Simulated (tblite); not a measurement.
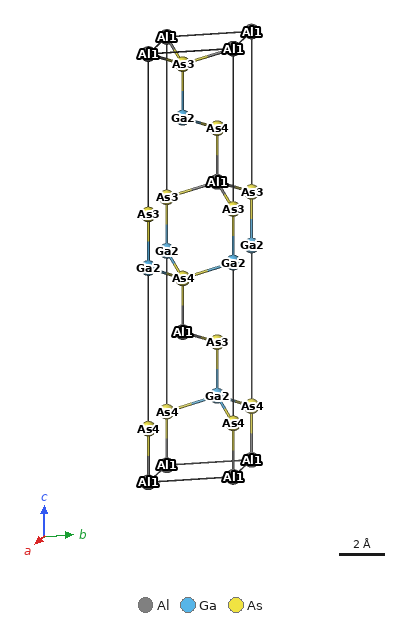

*The structure as given in the input (ball-and-stick view of the cell 3 times as large as that of the calculation, set on its symmetry axes, seen slightly off an axis; atoms are numbered from 1 in the order of the input). An atom can appear more than once, as a periodic image.*

**Run report: AlGaAs2, single-point calculation**

The run: single-point calculation of AlGaAs2 (R3m, 4 atoms in the cell). Method and program: with the settings of its input (tblite 0.8.0).

The structure was built on a prototype by a generator; it need not be a known phase. The geometry comes from this level: r2SCAN. It belongs to a series of runs on one base structure; here: temperature = 0.1.

### Output
```
------------------------------------------------------------
  cycle        total energy    energy error   density error
------------------------------------------------------------
      1     -182.5884161203  -1.8347831E+02   3.6757492E-01
      2     -188.3913390539  -5.8029229E+00   3.3821360E-01
      3     -189.9069210393  -1.5155820E+00   2.5551030E-01
      4     -188.8695854669   1.0373356E+00   1.3875843E-01
      5     -189.4356712052  -5.6608574E-01   2.1171918E-01
      6     -189.7466882829  -3.1101708E-01   1.3315601E-01
      7     -190.1149387256  -3.6825044E-01   1.1054615E-01
      8     -189.9613428057   1.5359592E-01   1.0251613E-01
      9     -189.9857392640  -2.4396458E-02   9.6283079E-02
     10     -190.0648642956  -7.9125032E-02   4.7926959E-02
     11     -190.0751558241  -1.0291529E-02   2.3896159E-02
     12     -190.0807020135  -5.5461894E-03   1.2909101E-02
     13     -190.0839792283  -3.2772148E-03   6.0124968E-03
     14     -190.0853622757  -1.3830474E-03   2.3150355E-03
     15     -190.0854700801  -1.0780437E-04   8.0456352E-04
     16     -190.0854864689  -1.6388800E-05   1.7403226E-04
     17     -190.0854866859  -2.1699071E-07   1.1214218E-04
     18     -190.0854866106   7.5293229E-08   5.6154875E-05
     19     -190.0854868489  -2.3828665E-07   3.5675159E-05
     20     -190.0854868462   2.6525129E-09   2.8648625E-05
     21     -190.0854868521  -5.8646776E-09   2.2847754E-05
     22     -190.0854868388   1.3302014E-08   2.6329631E-05
     23     -190.0854868466  -7.7611162E-09   2.2620141E-05
     24     -190.0854868584  -1.1799273E-08   1.7531760E-05
------------------------------------------------------------

 total:                                  17.327 sec
energy_per_cell -191.5736874271288
homo -9.226295902557338
lumo -6.940821527353097
stress [[5.978067517455344, -2.1109914870769908e-05, 9.04074676858647e-07], [-2.110991487047539e-05, 5.978042410950291, -8.027694975277028e-07], [9.040746767717944e-07, -8.027694974716994e-07, 5.140026138318395]]
charges [0.259417265325382, -0.22483405775288723, -0.022424648634829493, -0.012143817858076618]
electrons 16.0
```

This output came from the following input.

### Input file
```python
import json
from ase import Atoms
from ase.build import make_supercell
from ase.units import Bohr, GPa, Hartree
from tblite.interface import Calculator

atoms = Atoms(['Al', 'Ga', 'As', 'As'],
              cell=[[2.00669048, 1.15856329, 6.5457006], [-2.00669048, 1.15856329, 6.5457006], [0.0, -2.31712658, 6.5457006]],
              scaled_positions=[[1.000326283, 0.000326283, 0.000326283], [0.49982818, 0.49982818, 0.49982818], [0.374729549, 0.374729549, 0.374729549], [0.875115988, 0.875115988, 0.875115988]],
              pbc=True)
cluster = make_supercell(atoms, [[0, 3, -3], [3, -3, 0], [-1, -1, -1]])
calc = Calculator('GFN2-xTB', cluster.numbers, cluster.positions / Bohr, lattice=cluster.cell[:] / Bohr, periodic=cluster.pbc)
calc.set('temperature', 0.1 / Hartree)
calc.set('max-iter', 150)
res = calc.singlepoint()
levels = res.get('orbital-energies') * Hartree
nv = round(res.get('orbital-occupations').sum() / 2)
cells = len(cluster) // len(atoms)
out = {'energy_per_cell': res.get('energy') * Hartree / cells, 'homo': levels[nv - 1], 'lumo': levels[nv],
       'stress': (-res.get('virial') * Hartree / cluster.get_volume() / GPa).tolist(), 'charges': res.get('charges')[:len(atoms)].tolist(), 'electrons': 2 * nv / cells}
json.dump(out, open('results.json', 'w'))
for key, value in out.items():
    print(key, value)
```

Run as:
```bash
python run.py
```

### Key numbers

```json
{"quantity": "outcome", "value": "converged"}
{"quantity": "space group (tolerance 0.01 Å)", "value": "R3m (160)"}
{"quantity": "electrons treated", "value": "16"}
{"quantity": "total energy", "value": "−191.5737 eV"}
{"quantity": "band gap", "value": "2.29 eV"}
{"quantity": "pressure", "value": "5.70 GPa"}
{"quantity": "hardware", "value": "1 thread of Arm Neoverse V1, 24 GiB of memory available, shared host"}
{"quantity": "wall time", "value": "18 s"}
{"quantity": "peak memory", "value": "0.22 GiB"}
```

### Remarks

Settings noted for this run: temperature = 0.1.
